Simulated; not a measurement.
One cell, run at 5 values of the plane-wave cutoff (density cutoff scaled with it).
- system: Be (Fm-3m, 1 atom in the cell)
- method: unnamed code, DFT, PBE, PAW with the program's default frozen-core files, scalar-relativistic; 20×20×20 k-mesh, Fermi–Dirac smearing of 0.08 eV
ΔE is the free energy less its value at the largest setting, 800 eV.
Dashed lines or grey bands mark the tolerance: 1 meV/atom and 0.1 GPa.
The pressure holds the program's Pulay correction for the finite basis; without it, low cutoffs would be much further off.
Values: 200 eV, 350 eV, 500 eV, 600 eV and 800 eV.

Q: How do the results converge (to 1 meV/atom and 0.1 GPa)?

A: The free energy is within 1 meV/atom of the largest setting's value from 500 eV on. It is off by 80 meV/atom at 200 eV and 1.6 meV/atom at 350 eV (always above it). The pressure is within 0.1 GPa of the largest setting's value at every setting shown, 200 eV included. The largest deviation is 0.06 GPa. The smaller bases give higher energies, which fall towards the limit as the basis grows.

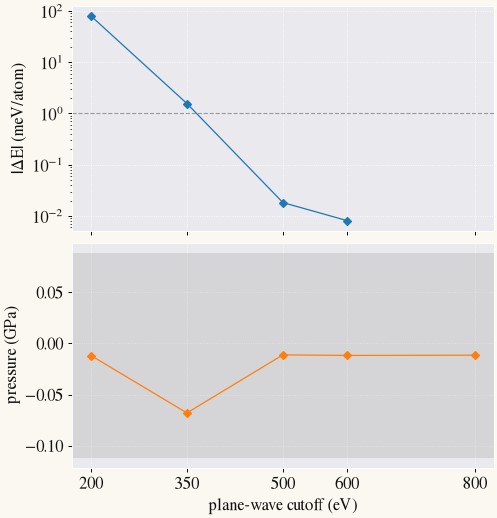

Timing: 5 timed runs behind this needed 1.4 to 2.6 s of wall time each (median 2 s), on one thread (processor not recorded). The program was a development build.
